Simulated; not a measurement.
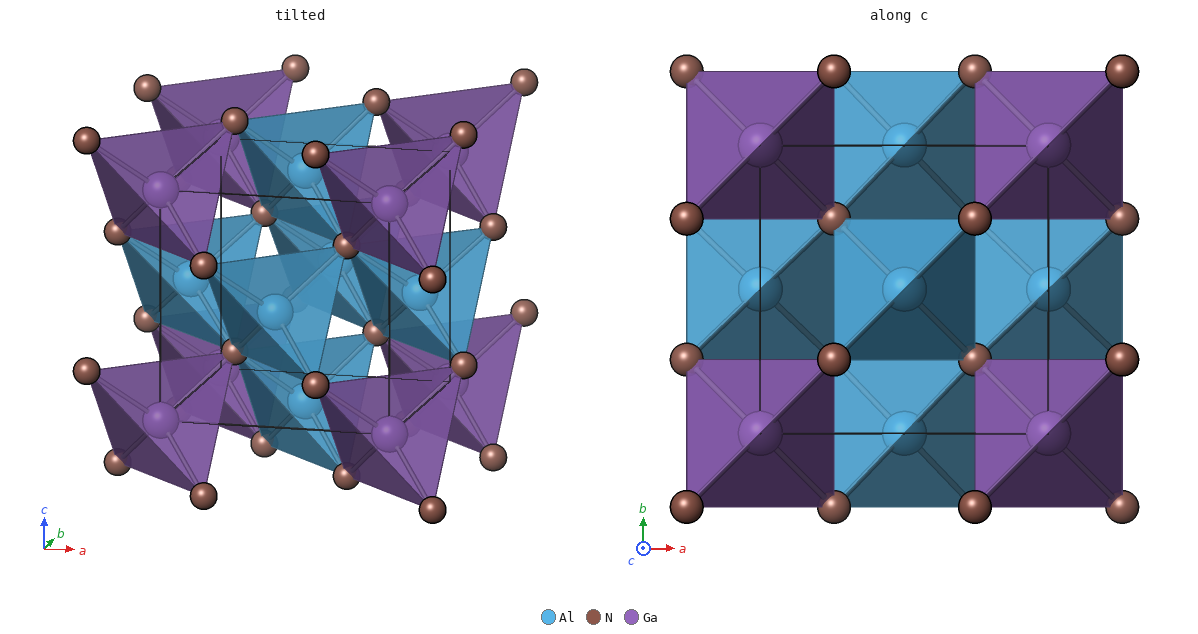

Structure drawing (polyhedral), viewed slightly off an axis and along the c axis. The conventional unit cell is drawn as a box. A few atoms beyond the faces are included.

Al3GaN4, space group P-43m (No. 215), a = 4.401 Å, b = 4.401 Å, c = 4.401 Å, α = 90.00°, β = 90.00°, γ = 90.00°. Origin of the cell: a structure type filled with these elements by a generator (whether the compound takes this form wasn't checked). Earlier steps of the study, as a rule a relaxation of our own, may have changed the cell and positions, so they can lie some per cent off the listed ones. It went into a calculation with the program.

This one geometry was computed with an electronic-structure code (DFT, plane waves, PAW) at five levels of theory: PBE0, r2SCAN, PBE, HSE06 and PBE with spin-orbit coupling. It was relaxed beforehand with r2SCAN.

> Which level gives the highest pressure at this volume, and what does that say about its equilibrium volume?

Highest: PBE (5.0 GPa) and PBE with spin-orbit coupling (5.0 GPa), which points to the largest equilibrium volume. Lowest, with the smallest volume: PBE0 (-0.6 GPa) and HSE06 (-0.5 GPa). Levels within 0.5 GPa of each other can't be told apart.

> How does the band gap change with the level of theory?

PBE with spin-orbit coupling: a gap of 3.44 eV, direct; PBE: a gap of 3.45 eV, indirect, though the smallest direct gap is only 4 meV larger; r2SCAN: a gap of 4.00 eV, indirect, though the smallest direct gap is only 2 meV larger; HSE06: a gap of 4.63 eV, indirect, though the smallest direct gap is only 1 meV larger; PBE0: a gap of 5.36 eV, indirect, though the smallest direct gap is only 2 meV larger.

> Collect the results in a table.

| level | cutoff (eV) | k-mesh of the run's cell | gap (eV) | pressure (GPa) |
| --- | --- | --- | --- | --- |
| PBE0 | 420 | 4×4×4 | 5.36 | -0.6 |
| r2SCAN | 500 | 6×6×6 | 4.00 | 0.0 |
| PBE | 420 | 6×6×6 | 3.45 | 5.0 |
| HSE06 | 420 | 4×4×4 | 4.63 | -0.5 |
| PBE with spin-orbit coupling | 420 | 6×6×6 | 3.44 | 5.0 |

Gaps are taken on the k-mesh, the band path or extra points of each run.

Cost: 5 timed runs behind this (inputs of 8 atoms) needed 2.6 to 37 s of wall time each (median 8.4 s), on 4 threads of Intel Xeon Platinum 8488C (Sapphire Rapids). Of these: PBE band structure, 2.6 s; r2SCAN single point, 4.1 s; PBE0 single point, 35 s; HSE06 single point, 37 s. Launch command: `dft run input.yaml --threads 4 --pin off --max-ram 6451MiB --backend cpu --events-out ev --progress --plain --runs-dir out`. The times give a sense of scale, and aren't a controlled comparison. The hosts were shared, and the program was a development build.
